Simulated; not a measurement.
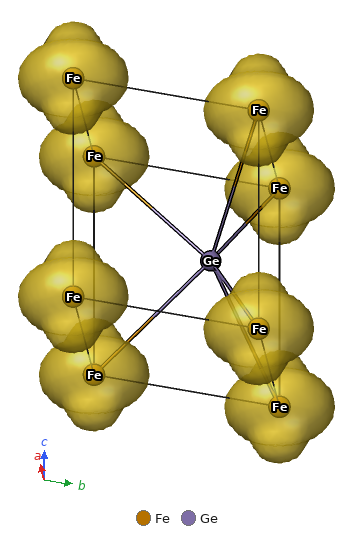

The picture shows: FeGe. Isosurfaces of the spin density (up minus down) at +0.2 (yellow) and −0.2 e/Å³ (cyan), seen at an oblique angle. Sticks mark near contacts.

Space group P-6m2; a structure generated by program, which may or may not match a known phase; spin-polarised.

Theory: DFT PBE, scalar-relativistic, plane waves, PAW.

The density is the valence pseudo-density of a PAW calculation; it isn't the true density close to the nuclei.

```
Fe Ge
1.0
     2.99190    0.00000    0.00000
    -1.49595    2.59106    0.00000
     0.00000    0.00000    3.48583
Fe Ge
1 1
Direct
  0.00000 0.00000 0.00000
  0.33333 0.66667 0.50000
```

Where is the spin, and how is it ordered?

Answer. The largest spin moments sit on Fe: +1.7 μB in one cell of 2 atoms, with smaller moments on other sites: Ge (up to −0.05 μB): parallel main moments, as the calculation's own cell holds one site of this kind. The cell of the calculation (2 atoms) carries 1.6 μB of net spin moment. Only one sign reaches the isovalue.

Cost: the run behind this (2 atoms in its input, 2 SCF iterations) needed 4.3 min on one thread of Arm Neoverse N1, with a peak memory of 0.82 GiB. Launch command: `dft run input.yaml --threads 1 --pin off --max-ram 2560MiB --backend cpu --events-out ev --progress --plain --runs-dir out`. The host was shared, and the program was a development build.
